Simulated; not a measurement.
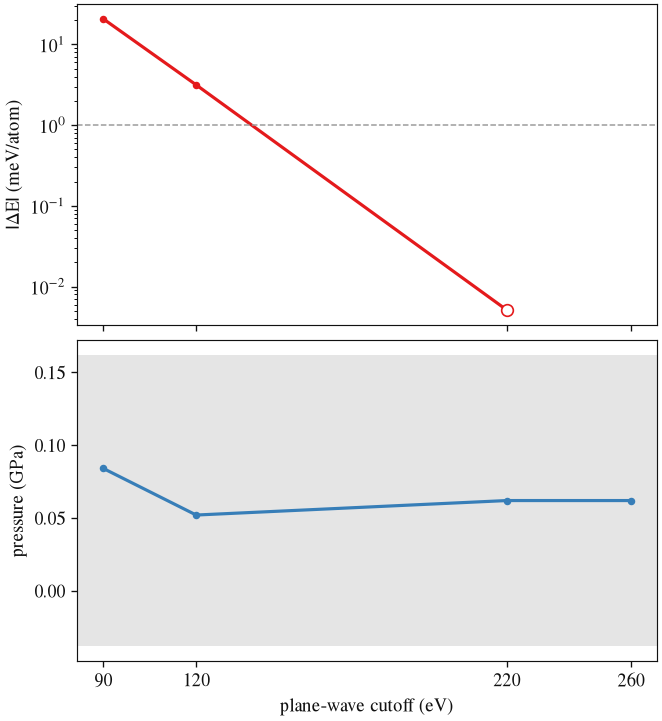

Convergence test: the plane-wave cutoff (density cutoff scaled with it) is varied and all else is held.
The run: S (Im-3m, 1 atom in the cell), by DFT, PBE, all-electron LAPW, scalar-relativistic; 20×20×20 k-mesh, Fermi–Dirac smearing of 0.03 eV.
ΔE is the free energy less its value at the largest setting, 260 eV.
Dashed lines or grey bands mark the tolerance: 1 meV/atom and 0.1 GPa.
On logarithmic panels, open markers lie below the reference value and filled ones above.
The pressure holds the program's Pulay correction for the finite basis; without it, low cutoffs would be much further off.

> From which setting is the free energy converged to 1 meV/atom?

The free energy is within 1 meV/atom of the largest setting's value from 220 eV on. It is off by 21 meV/atom at 90 eV and 3.2 meV/atom at 120 eV. The smaller bases give higher energies, which fall towards the limit as the basis grows.

> How does the pressure behave (tolerance 0.1 GPa)?

The pressure is within 0.1 GPa of the largest setting's value at every setting shown, 90 eV included. The largest deviation is 0.02 GPa.

Time and hardware: 4 timed runs behind this took 9.8 to 24 s of wall time each, on one thread (processor not recorded). The program was a development build.
